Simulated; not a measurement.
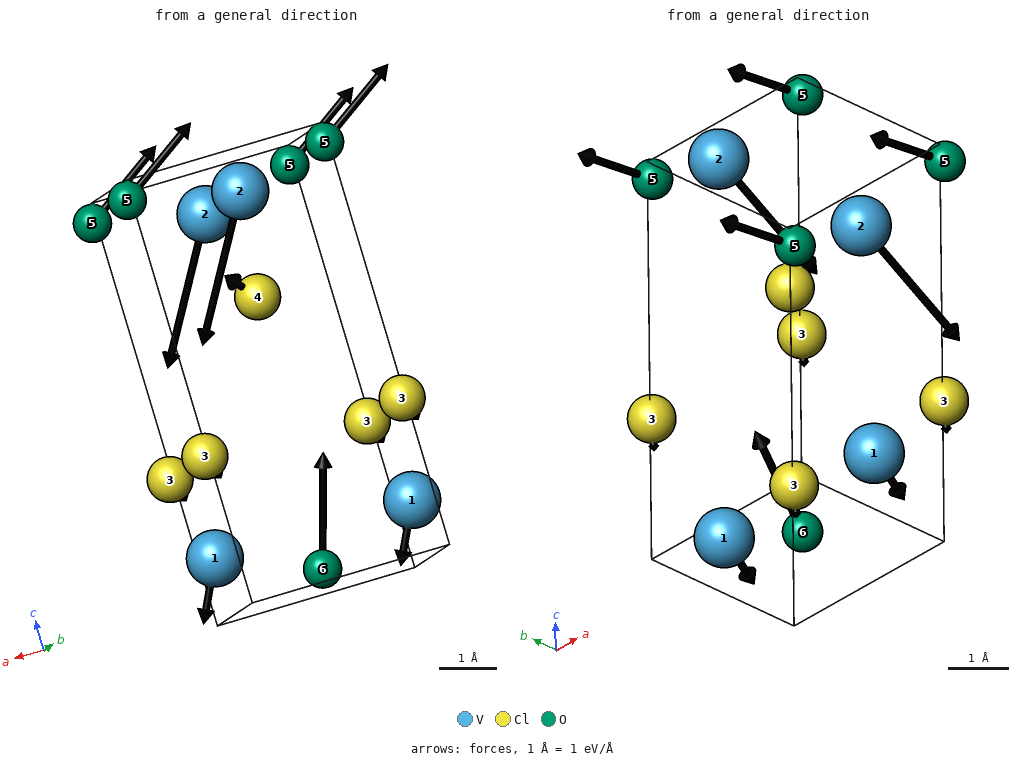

Spheres-only representation of a periodic structure, projected from two general directions. The simulation cell is drawn as a box. The arrows are the computed forces on the atoms.

System: VClO. The calculation used DFT, PAW plane waves, r2SCAN, with plane waves up to 500 eV, a 5×6×3 mesh of k-points, Fermi-Dirac smearing of 0.05 eV, collinear spins.

Is this an equilibrium geometry?

Answer. No. The atoms still feel forces of up to about 2.4 eV/Å, far above a usual threshold of 0.01 to 0.03 eV/Å.

Where does the largest force act?

Answer. V2, about 2.4 eV/Å.

What is drawn is a known structure type with the cell strained and the atoms shaken on purpose; it hasn't been relaxed. A calculation with the program used it as input.

Cost: the run behind this (6 atoms in its input) took 51 s of wall time on one thread (processor not recorded). The program was a development build.
